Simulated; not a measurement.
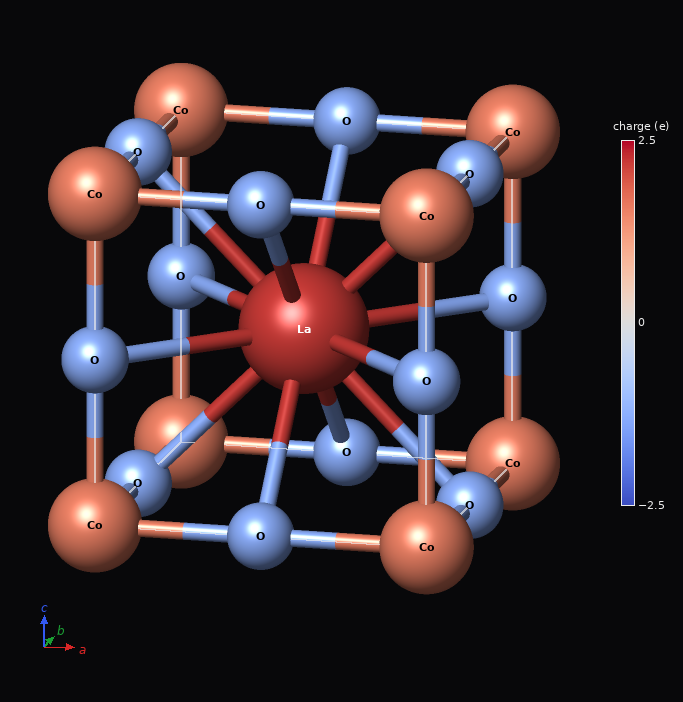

The structure above is drawn in ball-and-stick style and viewed slightly off an axis. Atoms at the boundary of the simulation cell (the box) are drawn once for each face, edge or corner they touch. The atoms of this LaCoO3 cell are coloured by their Bader charge.

Run with DFT, PAW plane waves, r2SCAN and these settings: plane-wave cutoff 500 eV, Brillouin-zone sampling on a 6×6×6 mesh, Gaussian smearing of 0.01 eV, collinear spins. The state is ferromagnetic. The pressure of the cell is -16 GPa.

**Describe the charge distribution among the elements.**

Most positive: La; most negative: O. Charges: about La +2.2 e; Co +1.5 e; O -1.2 e.

This is a generated cell, made by putting these elements into a known structure type (the compound may or may not exist in this form), not relaxed. It went into a calculation with the program.

At this level of theory the cell isn't at rest (stretched, at -16 GPa), so its distances can differ from those at equilibrium, the more so the softer the solid, and its magnetic state may change on relaxation.

Cost: the run behind this (5 atoms in its input) took 3.4 min of wall time on one thread (processor not recorded). The program was a development build.
